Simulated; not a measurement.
# BiTeI: one candidate structure, part 2 of 3

Where does BiTeI go from the start given, matlockite type (P4/nmm, No. 129)?

DFT PBE, scalar-relativistic, plane waves, PAW. Earlier steps stand in the parts before.

## (3) A loose first relaxation

Input file input.yaml:

```yaml
crystal:
  lattice:
    - [4.9581730307, 0.0, 0.0]
    - [0.0, 4.9581730307, 0.0]
    - [0.0, 0.0, 8.7257663019]
  atoms:
    - { symbol: Bi, position: [0.5, 0.0, 0.6485] }
    - { symbol: Bi, position: [0.0, 0.5, 0.3515] }
    - { symbol: Te, position: [0.5, 0.0, 0.2055] }
    - { symbol: Te, position: [0.0, 0.5, 0.7945] }
    - { symbol: I, position: [0.0, 0.0, 0.0] }
    - { symbol: I, position: [0.5, 0.5, 0.0] }
basis:
  ecutwfc: 420
kpoints:
  mp_grid: { grid: [4, 4, 2] }
hamiltonian:
  xc: pbe
scf:
  occupations: { method: gaussian, width: 0.1 }
  lower_state_search: "off"
output:
  forces: true
  stress: true
  eigenvalues: true
relax:
  adjacent_minimum: "off"
  f_tol: 0.04
  max_steps: 70
  cell: { stress_tol: 0.4 }
```

Launch:

```sh
$ dft run input.yaml --threads 1 --pin off --max-ram 2560MiB --backend cpu --events-out ev --progress --plain --runs-dir out
```

The program printed:

```text
Warning: RAYON_NUM_THREADS=1 ignored (pool sized by the plan → 1); use --threads N
Engine: dft, aarch64-unknown-linux-gnu
Pseudopotentials: kind: paw
Pseudopotential: Bi, paw, valence charge 15, recommended cutoff 420 eV (normal), Bi.paw
Pseudopotential: Te, paw, valence charge 16, recommended cutoff 420 eV (normal), Te.paw
Pseudopotential: I, paw, valence charge 17, recommended cutoff 420 eV (normal), I.paw
Functional definition: PBE
  parameter kappa = 0.804
  parameter beta = 0.06672455060314922
  exchange = pbe_x(kappa = kappa, mu = beta*pi^2/3)
  correlation = pbe_c(beta = beta)
Crystal: 6 atoms, lattice volume = 214.510 Å³
Basis set: ecut = 420 eV, 4217 PW (Γ), exchange–correlation on 72×72×120 points (8 copies of the dense FFT grid, shifted against one another)
Bands: 58, of which v1, the nominal top of the filled ones, is band 48 counted from 1 (47 counted from 0)
Symmetry: 16 space group operations
Space group: P4/nmm (ITA 129), of the structure as read, at distance tolerance 6.0e-5 Å
k-points: 12 of 32
Non-local potential: Bi, projectors of the file, l = 0: 2, l = 1: 2, l = 2: 2, l = 3: 2
Non-local potential: Te, projectors of the file, l = 0: 2, l = 1: 2, l = 2: 2, l = 3: 2
Non-local potential: I, projectors of the file, l = 0: 2, l = 1: 2, l = 2: 2, l = 3: 2
PAW form: soft (Blöchl's): semilocal exchange-correlation on the pseudo side does not see the compensation charge
PAW one-centre angular grid: Bi, 590 points (default); XC on 64 Gauss nodes
PAW one-centre angular grid: Te, 590 points (default); XC on 64 Gauss nodes
PAW one-centre angular grid: I, 590 points (default); XC on 64 Gauss nodes
Initial density: superposition of atomic densities (neutral atoms: chi_scale 0, normalization atom), corrected by the library's trained network
Initial wavefunctions: pseudopotential atomic-orbital guess
Functional: x = pbe(κ = 0.804, μ = 0.2195149727645171), c = pbe(β = 0.06672455060314922)
SCF iter   1: F=—  HF=-53774.455244 eV  |F-HF|=—  |Δ(HF+E_count)|=         —  Δρ=3.86e-3  dr2=1.68e-1  ethr=1.77e-3  ⟨swp⟩=11.7  Hψ=3223  notcnv=0
preconditioner: auto → LDOS  [metal: Δε(μ)=0.064 eV  Ē_g=8.583 eV  σ=0.100 eV  W_gap=0.35  n_scr=46 (ndim 8)  ℏωp=15.2 eV  f_vac=0.013  D(μ)=6.35/eV (n_scr^D=46)  β→1.0]
SCF iter   2: F=—  HF=-53774.440640 eV  |F-HF|=—  |Δ(HF+E_count)|=   1.46e-2  Δρ=2.67e-3  dr2=6.62e-2  ethr=1.75e-4  ⟨swp⟩=2.2  Hψ=1050  notcnv=0  defer=35
SCF iter   3: F=—  HF=-53774.434840 eV  |F-HF|=—  |Δ(HF+E_count)|=   5.80e-3  Δρ=4.29e-4  dr2=1.27e-3  ethr=6.90e-5  ⟨swp⟩=1.5  Hψ=656  notcnv=0  defer=35
SCF iter   4: F=—  HF=-53774.434879 eV  |F-HF|=—  |Δ(HF+E_count)|=   3.91e-5  Δρ=2.21e-4  dr2=1.37e-4  ethr=1.32e-6  ⟨swp⟩=2.0  Hψ=1105  notcnv=0  defer=35
SCF iter   5: F=—  HF=-53774.434845 eV  |F-HF|=—  |Δ(HF+E_count)|=   3.33e-5  Δρ=6.36e-5  dr2=2.14e-5  ethr=1.42e-7  ⟨swp⟩=2.0  Hψ=1019  notcnv=0  defer=35
SCF iter   6: F=—  HF=-53774.434857 eV  |F-HF|=—  |Δ(HF+E_count)|=   1.18e-5  Δρ=2.49e-5  dr2=2.08e-6  ethr=2.23e-8  ⟨swp⟩=2.0  Hψ=938  notcnv=0  defer=35
SCF iter   7: F=—  HF=-53774.434857 eV  |F-HF|=—  |Δ(HF+E_count)|=   3.53e-7  Δρ=7.45e-6  dr2=2.04e-7  ethr=2.17e-9  ⟨swp⟩=2.0  Hψ=1105  notcnv=0  defer=35
SCF iter   8: F=-53774.434857 eV  HF=-53774.434857 eV  |F-HF|=3.25e-8  |Δ(HF+E_count)|=   1.08e-8  Δρ=2.55e-6  dr2=4.43e-8  ethr=1.04e-10  ⟨swp⟩=12.9  Hψ=3393  notcnv=0
SCF 1 converged in 8 iterations: F = -53774.434857 eV  dr2 = 4.43e-8
relax step   1: F+E_penalty+E_count = -53774.43485679 eV  Δ(F+E_penalty+E_count) = +0.000e0 eV  max|allowed force component| = 2.869e0 eV/Å  Δτ_max = 0.0000 Å  P = +1.289 GPa  Ω = 214.510 Å³  (8 SCF iters, dr2 threshold 1.00e-7 eV, accepted)
Crystal: 6 atoms, lattice volume = 215.913 Å³
Basis set: ecut = 420 eV, 4233 PW (Γ), exchange–correlation on 72×72×120 points (8 copies of the dense FFT grid, shifted against one another)
Initial density: handed on by an earlier stage of this run
Initial wavefunctions: those handed on with the density
iter 1 solved again at ethr=6.00e-4 eV; its pass at ethr=3.10e-3 eV (dr2=5.76e-1 eV) is discarded
SCF iter   1: F=—  HF=-53775.539037 eV  |F-HF|=—  |Δ(HF+E_count)|=         —  Δρ=7.60e-3  dr2=5.75e-1  ethr=6.00e-4  ⟨swp⟩=1.0  Hψ=3211  notcnv=0
preconditioner: auto → LDOS  [insulator: Δε(μ)=0.135 eV  Ē_g=8.484 eV  σ=0.100 eV  W_gap=0.51  n_scr=46 (ndim 8)  ℏωp=15.2 eV  f_vac=0.012  D(μ)=3.36/eV (n_scr^D=16)  ε∞_Penn≈4.2  β→1.0]
SCF iter   2: F=—  HF=-53775.511172 eV  |F-HF|=—  |Δ(HF+E_count)|=   2.79e-2  Δρ=6.26e-3  dr2=5.39e-1  ethr=5.99e-4  ⟨swp⟩=3.2  Hψ=1014  notcnv=0
SCF iter   3: F=—  HF=-53775.466086 eV  |F-HF|=—  |Δ(HF+E_count)|=   4.51e-2  Δρ=1.20e-3  dr2=1.58e-2  ethr=5.61e-4  ⟨swp⟩=1.8  Hψ=819  notcnv=0  defer=28
SCF iter   4: F=—  HF=-53775.464816 eV  |F-HF|=—  |Δ(HF+E_count)|=   1.27e-3  Δρ=4.87e-4  dr2=6.87e-4  ethr=1.64e-5  ⟨swp⟩=1.8  Hψ=737  notcnv=0  defer=28
SCF iter   5: F=—  HF=-53775.464668 eV  |F-HF|=—  |Δ(HF+E_count)|=   1.48e-4  Δρ=1.37e-4  dr2=1.25e-4  ethr=7.16e-7  ⟨swp⟩=2.0  Hψ=1106  notcnv=0  defer=28
SCF iter   6: F=—  HF=-53775.464643 eV  |F-HF|=—  |Δ(HF+E_count)|=   2.46e-5  Δρ=4.38e-5  dr2=2.49e-5  ethr=1.30e-7  ⟨swp⟩=2.1  Hψ=794  notcnv=0  defer=28
SCF iter   7: F=-53775.464643 eV  HF=-53775.464643 eV  |F-HF|=1.86e-7  |Δ(HF+E_count)|=   7.68e-8  Δρ=8.84e-6  dr2=3.43e-7  ethr=6.25e-10  ⟨swp⟩=11.7  Hψ=3651  notcnv=0
SCF 2 converged in 7 iterations: F = -53775.464643 eV  dr2 = 3.43e-7
relax step   2: F+E_penalty+E_count = -53775.46464276 eV  Δ(F+E_penalty+E_count) = -1.030e0 eV  max|allowed force component| = 2.442e0 eV/Å  Δτ_max = 0.1957 Å  P = -0.531 GPa  Ω = 215.913 Å³  energy of the carried Pulay correction = -2.142e-4 eV  (7 SCF iters, dr2 threshold 6.00e-7 eV, accepted)
Crystal: 6 atoms, lattice volume = 212.768 Å³
Basis set: ecut = 420 eV, 4193 PW (Γ), exchange–correlation on 72×72×120 points (8 copies of the dense FFT grid, shifted against one another)
iter 1 solved again at ethr=5.75e-5 eV; its pass at ethr=3.10e-3 eV (dr2=5.52e-2 eV) is discarded
SCF iter   1: F=—  HF=-53776.462847 eV  |F-HF|=—  |Δ(HF+E_count)|=         —  Δρ=4.51e-3  dr2=5.87e-2  ethr=5.75e-5  ⟨swp⟩=2.0  Hψ=3551  notcnv=0
preconditioner: auto → Kerker (q_TF=auto, 2.389 Å⁻¹)  [metal: Δε(μ)=0.049 eV  Ē_g=8.448 eV  σ=0.100 eV  W_gap=0.27  n_scr=46 (ndim 8)  ℏωp=15.3 eV  f_vac=0.008  D(μ)=4.35/eV (n_scr^D=20)]
SCF iter   2: F=—  HF=-53776.452964 eV  |F-HF|=—  |Δ(HF+E_count)|=   9.88e-3  Δρ=2.20e-3  dr2=2.05e-2  ethr=5.75e-5  ⟨swp⟩=2.0  Hψ=772  notcnv=0
SCF iter   3: F=—  HF=-53776.450960 eV  |F-HF|=—  |Δ(HF+E_count)|=   2.00e-3  Δρ=5.93e-4  dr2=2.59e-3  ethr=2.13e-5  ⟨swp⟩=2.2  Hψ=1136  notcnv=0
SCF iter   4: F=—  HF=-53776.450857 eV  |F-HF|=—  |Δ(HF+E_count)|=   1.03e-4  Δρ=1.77e-4  dr2=3.93e-4  ethr=2.70e-6  ⟨swp⟩=2.0  Hψ=775  notcnv=0
SCF iter   5: F=—  HF=-53776.450804 eV  |F-HF|=—  |Δ(HF+E_count)|=   5.36e-5  Δρ=7.63e-5  dr2=3.41e-5  ethr=4.09e-7  ⟨swp⟩=2.0  Hψ=868  notcnv=0
SCF iter   6: F=—  HF=-53776.450802 eV  |F-HF|=—  |Δ(HF+E_count)|=   2.15e-6  Δρ=3.93e-5  dr2=1.51e-5  ethr=3.55e-8  ⟨swp⟩=2.2  Hψ=1153  notcnv=0
SCF iter   7: F=—  HF=-53776.450801 eV  |F-HF|=—  |Δ(HF+E_count)|=   2.84e-7  Δρ=1.47e-5  dr2=1.18e-6  ethr=1.57e-8  ⟨swp⟩=1.2  Hψ=737  notcnv=0
SCF iter   8: F=-53776.450802 eV  HF=-53776.450802 eV  |F-HF|=5.88e-8  |Δ(HF+E_count)|=   4.32e-7  Δρ=5.07e-6  dr2=1.25e-7  ethr=6.25e-10  ⟨swp⟩=8.4  Hψ=3096  notcnv=0
SCF 3 converged in 8 iterations: F = -53776.450802 eV  dr2 = 1.25e-7
relax step   3: F+E_penalty+E_count = -53776.45080185 eV  Δ(F+E_penalty+E_count) = -9.862e-1 eV  max|allowed force component| = 2.346e0 eV/Å  Δτ_max = 0.1962 Å  P = -1.246 GPa  Ω = 212.768 Å³  energy of the carried Pulay correction = +2.677e-4 eV  (8 SCF iters, dr2 threshold 6.00e-7 eV, accepted)
[... from here on, the SCF cycles and remarks between the steps are left out ...]
relax step   4: F+E_penalty+E_count = -53777.34213892 eV  Δ(F+E_penalty+E_count) = -8.913e-1 eV  max|allowed force component| = 1.956e0 eV/Å  Δτ_max = 0.1977 Å  P = -0.951 GPa  Ω = 208.818 Å³  energy of the carried Pulay correction = +8.829e-4 eV  (6 SCF iters, dr2 threshold 6.00e-7 eV, accepted)
relax step   5: F+E_penalty+E_count = -53777.99790596 eV  Δ(F+E_penalty+E_count) = -6.558e-1 eV  max|allowed force component| = 1.199e0 eV/Å  Δτ_max = 0.1960 Å  P = -0.119 GPa  Ω = 206.041 Å³  energy of the carried Pulay correction = +1.322e-3 eV  (7 SCF iters, dr2 threshold 6.00e-7 eV, accepted)
relax step   6: F+E_penalty+E_count = -53778.52830712 eV  Δ(F+E_penalty+E_count) = -5.304e-1 eV  max|allowed force component| = 5.963e-1 eV/Å  Δτ_max = 0.1950 Å  P = +0.416 GPa  Ω = 204.591 Å³  energy of the carried Pulay correction = +1.554e-3 eV  (6 SCF iters, dr2 threshold 6.00e-7 eV, accepted)
relax step   7: F+E_penalty+E_count = -53778.96469408 eV  Δ(F+E_penalty+E_count) = -4.364e-1 eV  max|allowed force component| = 3.194e-1 eV/Å  Δτ_max = 0.1954 Å  P = +0.480 GPa  Ω = 203.610 Å³  energy of the carried Pulay correction = +1.712e-3 eV  (8 SCF iters, dr2 threshold 6.00e-7 eV, accepted)
relax step   8: F+E_penalty+E_count = -53779.05599563 eV  Δ(F+E_penalty+E_count) = -9.130e-2 eV  max|allowed force component| = 6.416e-2 eV/Å  Δτ_max = 0.1342 Å  P = +0.113 GPa  Ω = 209.761 Å³  energy of the carried Pulay correction = +7.350e-4 eV  (7 SCF iters, dr2 threshold 6.00e-7 eV, accepted)
relax step   9: F+E_penalty+E_count = -53779.05720176 eV  Δ(F+E_penalty+E_count) = -1.206e-3 eV  max|allowed force component| = 7.422e-2 eV/Å  Δτ_max = 0.0099 Å  P = -0.069 GPa  Ω = 211.010 Å³  energy of the carried Pulay correction = +5.401e-4 eV  (6 SCF iters, dr2 threshold 5.23e-7 eV, accepted)
relax step  10: F+E_penalty+E_count = -53779.05825048 eV  Δ(F+E_penalty+E_count) = -1.049e-3 eV  max|allowed force component| = 1.410e-2 eV/Å  Δτ_max = 0.0143 Å  P = +0.010 GPa  Ω = 211.328 Å³  energy of the carried Pulay correction = +4.907e-4 eV  (6 SCF iters, dr2 threshold 3.44e-7 eV, accepted)
Basis set: ecut = 420 eV, 4119 PW (Γ), exchange–correlation on 64×64×128 points (8 copies of the dense FFT grid, shifted against one another)
Initial wavefunctions: pseudopotential atomic-orbital guess (no wavefunctions were taken with the density)
iter 1 solved again at ethr=3.30e-7 eV; its pass at ethr=3.10e-3 eV (dr2=3.17e-4 eV) is discarded
SCF iter   1: F=—  HF=-53779.044630 eV  |F-HF|=—  |Δ(HF+E_count)|=         —  Δρ=7.60e-4  dr2=3.16e-5  ethr=3.30e-7  ⟨swp⟩=3.4  Hψ=5018  notcnv=0
preconditioner: auto → Kerker (q_TF=auto, 2.392 Å⁻¹)  [metal: Δε(μ)=0.050 eV  Ē_g=8.778 eV  σ=0.100 eV  W_gap=0.28  n_scr=54 (ndim 8)  ℏωp=15.3 eV  f_vac=0.002  D(μ)=7.46/eV (n_scr^D=54)]
SCF iter   2: F=—  HF=-53779.054629 eV  |F-HF|=—  |Δ(HF+E_count)|=   1.00e-2  Δρ=3.85e-4  dr2=7.53e-6  ethr=3.30e-8  ⟨swp⟩=2.0  Hψ=913  notcnv=0
SCF iter   3: F=—  HF=-53779.058320 eV  |F-HF|=—  |Δ(HF+E_count)|=   3.69e-3  Δρ=2.31e-5  dr2=8.42e-8  ethr=7.84e-9  ⟨swp⟩=2.0  Hψ=913  notcnv=0
SCF iter   4: F=—  HF=-53779.058332 eV  |F-HF|=—  |Δ(HF+E_count)|=   1.25e-5  Δρ=2.31e-6  dr2=2.33e-8  ethr=8.77e-11  ⟨swp⟩=2.0  Hψ=1173  notcnv=0
SCF iter   5: F=—  HF=-53779.058332 eV  |F-HF|=—  |Δ(HF+E_count)|=   1.98e-8  Δρ=7.46e-7  dr2=4.80e-9  ethr=2.43e-11  ⟨swp⟩=2.0  Hψ=931  notcnv=0
SCF iter   6: F=-53779.058332 eV  HF=-53779.058332 eV  |F-HF|=1.16e-10  |Δ(HF+E_count)|=  6.11e-10  Δρ=2.60e-7  dr2=2.60e-10  ethr=4.00e-12  ⟨swp⟩=8.0  Hψ=2942  notcnv=0
SCF 11 converged in 6 iterations: F = -53779.058332 eV  dr2 = 2.60e-10
relax step  11: F+E_penalty+E_count = -53779.05833227 eV  Δ(F+E_penalty+E_count) = -8.180e-5 eV  max|allowed force component| = 1.412e-2 eV/Å  Δτ_max = 0.0000 Å  P = +0.016 GPa  Ω = 211.328 Å³  stress off target by 8.34e-2 GPa  SCF on the basis re-selected at this cell (its energy is not comparable with the rows above)  (6 SCF iters)
basis re-selected at this cell: Δ(F+E_penalty+E_count) = -8.180e-5 eV, ΔP = +0.006 GPa vs the last step (what re-selecting the basis moved, of the pressure what is left beyond the Pulay correction that the steps carried, after the strain that the cell walked since its last selection, with what the two solves' SCF thresholds leave and, on support functions, any second-order correction that the steps lacked; it is no measure of the basis error at this ecutwfc). The dense FFT grid was sized anew with the basis: this SCF ran on 32×32×64 points, the steps before it on 36×36×60, so part of this shift can come from that change (see relax.cell in the input reference). This SCF's stress stands 8.34e-2 GPa from its target on what of the cell is left free (relax.cell.stress_tol is 4.00e-1 GPa) and its largest allowed force component is 1.41e-2 eV/Å (relax.f_tol is 4.00e-2 eV/Å): within both
SCF converged after 6 iterations
Free energy (F): -53779.058332 eV
Harris-Foulkes:  -53779.058332 eV  (|F-HF|=1.16e-10)
Internal energy: -53779.021036 eV  (E = F + TS)
E sigma→0 (E₀):  -53779.039684 eV
Entropy (-TS):   -0.037296 eV (-6.216 meV/atom)
Fermi energy:    8.684758 eV
--- Per-component energies (eV) ---
  E_band       = -1471.472684
  E_kinetic    = 1338.646610
  E_local      = -9206.787292  (includes V_loc(G=0)·N_el)
  E_nonlocal   = 316.255566
  E_hartree    = 4495.466813
  E_xc         = -805.973424
  E_vxc        = -751.848678  (∫ρ·V_xc dr)
  E_paw        = -40279.353807  (= ΣΔE_a)
  E_vpaw       = -2158.671460  (= ΣTr[D̂ρ^β])
  E_aug_tail   = -0.001249  (compensation charges beyond the density's cutoff)
  E_ewald      = -9637.274254
  E_smearing   = -0.037296  (= −TS)
  E_closure    = 0.000000  (closes the sum)
  Σ components = -53779.058332   (vs F -53779.058332, Δ=0.00e0)
--- Forces (eV/Å), atoms counted from 1 ---
  atom   1  Bi     0.00000000     0.00000000     0.00664761
  atom   2  Bi     0.00000000     0.00000000    -0.00664761
  atom   3  Te     0.00000000     0.00000000    -0.01412227
  atom   4  Te     0.00000000     0.00000000     0.01412227
  atom   5  I      0.00000000     0.00000000    -0.00000000
  atom   6  I     -0.00000000     0.00000000     0.00000000
  max |Σ_I F_I| component: 0.00e0 eV/Å
--- Stress (GPa, compression-positive) ---
       -0.017015       0.000000       0.000000
        0.000000      -0.017015       0.000000
        0.000000       0.000000       0.083353
  P = ⅓ Tr σ = 0.0164 GPa (0.164 kbar)
--- Band table (eV; the first three rows and the last of 12) ---
  k-point 0: bands = ["-36.4500", "-36.4434", "-36.4348", "-36.4224", "-36.3522", "-36.3522", "-36.3482", "-36.3482", "-36.3247", "-36.3150", "-28.3590", "-28.3585", "-28.3533", "-28.3533", "-28.3524", "-28.3524", "-28.3445", "-28.3441", "-28.3437", "-28.3430", "-14.5556", "-14.5465", "-14.5269", "-14.5269", "-14.5216", "-14.5216", "-14.4983", "-14.4967", "-14.4942", "-14.4918", "-5.0014", "-4.2081", "-2.8892", "-2.6694", "-1.3817", "0.1846", "4.6095", "4.6095", "4.6562", "4.9808", "5.3696", "5.3696", "6.2979", "6.2979", "7.1591", "7.3580", "8.9888", "8.9888", "10.3627", "10.6263", "10.6263", "11.4110", "11.7045", "11.8108", "11.8108", "12.8137", "13.5656", "14.5895"]
  k-point 1: bands = ["-36.4500", "-36.4434", "-36.4348", "-36.4224", "-36.3522", "-36.3522", "-36.3482", "-36.3482", "-36.3248", "-36.3150", "-28.3590", "-28.3585", "-28.3533", "-28.3533", "-28.3524", "-28.3524", "-28.3444", "-28.3441", "-28.3437", "-28.3430", "-14.5557", "-14.5465", "-14.5269", "-14.5269", "-14.5216", "-14.5216", "-14.4983", "-14.4967", "-14.4942", "-14.4918", "-4.9434", "-4.3449", "-2.7670", "-2.6694", "-1.3766", "0.1694", "3.6773", "4.7379", "4.7379", "5.1084", "5.1084", "6.4647", "6.4647", "6.7412", "7.2185", "7.3521", "8.9169", "9.0039", "9.0039", "10.5914", "10.5914", "11.0048", "11.6522", "11.8349", "11.8349", "12.9356", "13.7212", "13.7212"]
  k-point 2: bands = ["-36.4460", "-36.4421", "-36.4360", "-36.4265", "-36.3516", "-36.3516", "-36.3488", "-36.3488", "-36.3233", "-36.3164", "-28.3588", "-28.3585", "-28.3532", "-28.3532", "-28.3525", "-28.3525", "-28.3443", "-28.3440", "-28.3435", "-28.3431", "-14.5533", "-14.5468", "-14.5268", "-14.5262", "-14.5231", "-14.5225", "-14.4961", "-14.4955", "-14.4949", "-14.4938", "-4.7175", "-3.9050", "-3.0819", "-2.5602", "-1.9662", "-0.4459", "4.9057", "5.0270", "5.0312", "5.2486", "5.6610", "5.8007", "6.3794", "6.7161", "6.9384", "7.4639", "7.9206", "7.9915", "9.1656", "9.2722", "10.0949", "10.3798", "10.8254", "11.1283", "12.7928", "13.5572", "14.5188", "14.5255"]
  k-point 11: bands = ["-36.4389", "-36.4389", "-36.4368", "-36.4368", "-36.3525", "-36.3525", "-36.3479", "-36.3479", "-36.3193", "-36.3193", "-28.3585", "-28.3585", "-28.3535", "-28.3535", "-28.3523", "-28.3523", "-28.3437", "-28.3437", "-28.3435", "-28.3435", "-14.5473", "-14.5473", "-14.5289", "-14.5289", "-14.5221", "-14.5221", "-14.4998", "-14.4998", "-14.4894", "-14.4894", "-3.7726", "-3.7726", "-2.8522", "-2.8522", "-1.3583", "-1.3583", "3.5387", "3.5387", "3.7342", "3.7342", "4.9801", "4.9801", "5.8565", "5.8565", "6.5074", "6.5074", "9.8884", "9.8884", "10.7338", "10.7338", "11.7018", "11.7018", "12.9327", "12.9327", "13.5121", "13.5121", "14.2424", "14.2424"]
--- Relaxed structure (10 steps of the walk, 10 accepted, 1 SCFs on fresh bases) ---
  F+E_penalty+E_count = -53779.05833227 eV   max|allowed force component| = 1.412e-2 eV/Å   (the final SCF, on the basis selected at the relaxed cell)
  cell:  # Å, volume = 211.3281 Å³
    - [4.699140502763136, 9.471457366800264e-34, 0.0]
    - [9.471457366800264e-34, 4.699140502763136, 0.0]
    - [0.0, 0.0, 9.570185424280876]
  atoms:
    - { symbol: Bi, position: [0.5, 2.6395146676249596e-37, 0.6659731317785454] }
    - { symbol: Bi, position: [6.944926616493287e-36, 0.5, 0.3340268682214543] }
    - { symbol: Te, position: [0.5, -7.317935874912083e-37, 0.3552947356478745] }
    - { symbol: Te, position: [-2.443526752184493e-36, 0.5, 0.6447052643521254] }
    - { symbol: I, position: [-3.562554527441019e-36, -1.329240620043432e-36, 5.301459045796593e-19] }
    - { symbol: I, position: [0.5, 0.5, 5.301459045796593e-19] }
```

Run time: 1.8 min. Hardware: 1 thread of Arm Neoverse V1, shared host; peak memory 0.52 GiB.

Relaxation path:

| step | energy from step 1 (eV/cell) | largest force component (eV/Å) | pressure (GPa) | volume (Å³) |
| --- | --- | --- | --- | --- |
| 1 | 0.0000 | 2.8690 | 1.29 | 214.51 |
| 2 | -1.0298 | 2.4420 | -0.53 | 215.91 |
| 3 | -2.0159 | 2.3463 | -1.25 | 212.77 |
| 4 | -2.9073 | 1.9563 | -0.95 | 208.82 |
| 5 | -3.5630 | 1.1989 | -0.12 | 206.04 |
| 6 | -4.0935 | 0.5963 | 0.42 | 204.59 |
| 7 | -4.5298 | 0.3194 | 0.48 | 203.61 |
| 8 | -4.6211 | 0.0642 | 0.11 | 209.76 |
| 9 | -4.6223 | 0.0742 | -0.07 | 211.01 |
| 10 | -4.6234 | 0.0141 | 0.01 | 211.33 |
| 11 | -4.6235 | 0.0141 | 0.02 | 211.33 |

Step 1 is the start. Step 11 repeats the geometry before it on a plane-wave basis chosen anew for that cell, so its energy need not be comparable with the rows above.

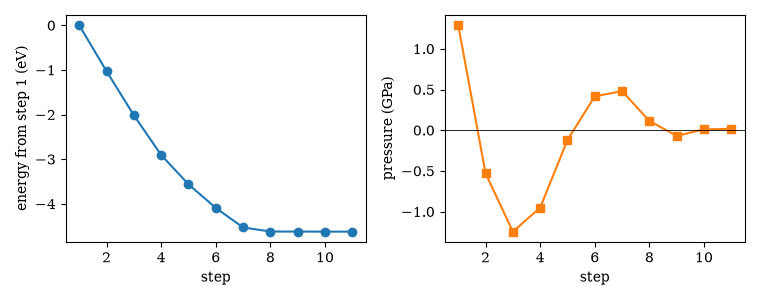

Energy and pressure along the relaxation.

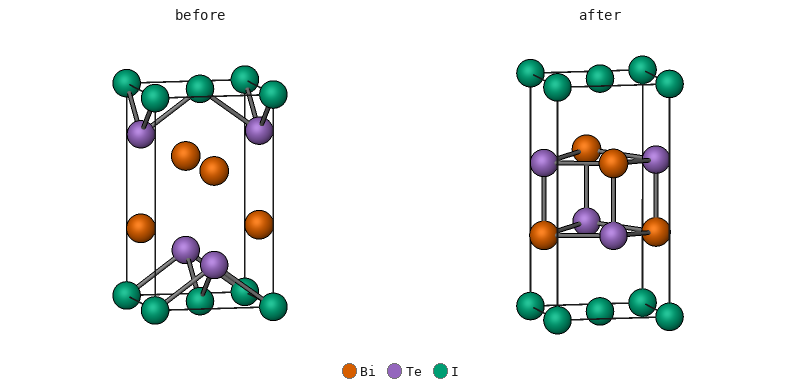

The structure before (left) and after (right) the relaxation, drawn at the same scale.

|  | before | after | change |
| --- | --- | --- | --- |
| a (Å) | 4.958 | 4.699 | -5.2 % |
| b (Å) | 4.958 | 4.699 | -5.2 % |
| c (Å) | 8.726 | 9.570 | +9.7 % |
| volume (Å³/atom) | 35.75 | 35.22 | -1.5 % |
| shortest distance (Å) | 3.060 | 2.973 | -2.8 % |
| space group (0.01 Å) | P4/nmm | P4/nmm | same |

Forces and stress were held to the start's 16 operations: a distortion of lower symmetry was not tested.

[end of part 2 of 3]
